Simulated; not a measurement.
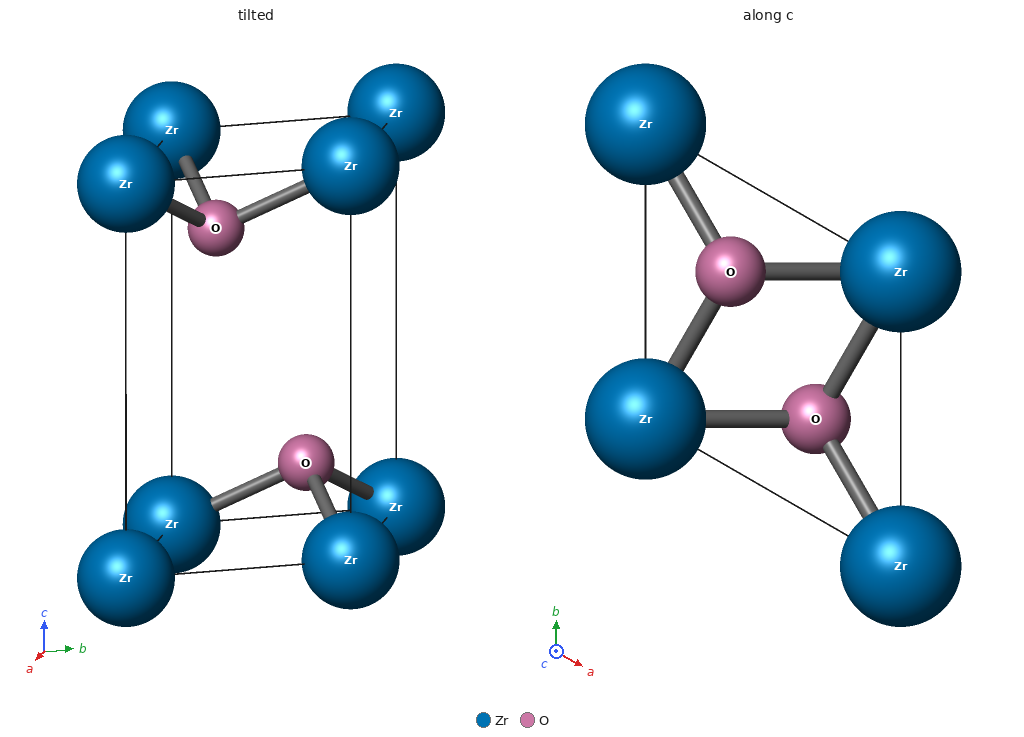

Ball-and-stick representation of a periodic structure, projected slightly off an axis and along the c axis. One conventional unit cell is framed, with atoms on its boundary repeated.

ZrO2, cadmium iodide (CdI₂, 1T) type, space group P-3m1 (No. 164), a = 3.276 Å, b = 3.276 Å, c = 5.590 Å, α = 90.00°, β = 90.00°, γ = 120.00°. Origin of the cell: a structure type filled with these elements by a generator (whether the compound takes this form wasn't checked). Earlier steps of the study may have refined or changed the cell and positions. A calculation with the program used it as input.

This one geometry was computed with an electronic-structure code (DFT, plane waves, PAW) at six levels of theory: HSE06, PBE, PBEsol, PBE with spin-orbit coupling, r2SCAN and LDA.

Question: Which level gives the highest pressure at this volume, and what does that say about its equilibrium volume?

Answer: Highest: PBE (0.0 GPa) and PBE with spin-orbit coupling (0.0 GPa), which points to the largest equilibrium volume. Lowest, with the smallest volume: LDA (-7.0 GPa). Levels within 0.5 GPa of each other can't be told apart.

Question: How does the band gap change with the level of theory?

Answer: LDA: a gap of 4.20 eV on the k-mesh; PBEsol: a gap of 4.27 eV on the k-mesh; PBE: a gap of 4.30 eV, indirect; PBE with spin-orbit coupling: a gap of 4.30 eV on the k-mesh; r2SCAN: a gap of 4.81 eV on the k-mesh; HSE06: a gap of 5.94 eV on the k-mesh.

Question: Collect the results in a table.

Answer:
| level | cutoff (eV) | k-mesh of the run's cell | gap (eV) | pressure (GPa) |
| --- | --- | --- | --- | --- |
| HSE06 | 420 | 6×6×4 | 5.94 | -3.7 |
| PBE | 420 | 12×12×6 | 4.30 | 0.0 |
| PBEsol | 420 | 12×12×6 | 4.27 | -3.8 |
| PBE with spin-orbit coupling | 420 | 12×12×6 | 4.30 | 0.0 |
| r2SCAN | 500 | 12×12×6 | 4.81 | -2.1 |
| LDA | 420 | 12×12×6 | 4.20 | -7.0 |

Gaps are taken on the k-mesh, the band path or extra points of each run.

Wall times with 3 atoms in the input: LDA single point, 3.1 s; PBEsol single point, 3.3 s; r2SCAN single point, 8.6 s; PBE single point, 22 s; PBE single point with spin-orbit coupling, 23 s; HSE06 single point, 28 s. They ran on 2 threads of Arm Neoverse V1. Launch command: `dft run input.yaml --threads 2 --pin off --max-ram 2662MiB --backend cpu --events-out ev --progress --plain --runs-dir out`. This isn't a like-for-like benchmark. The hosts were shared, and the program was a development build.
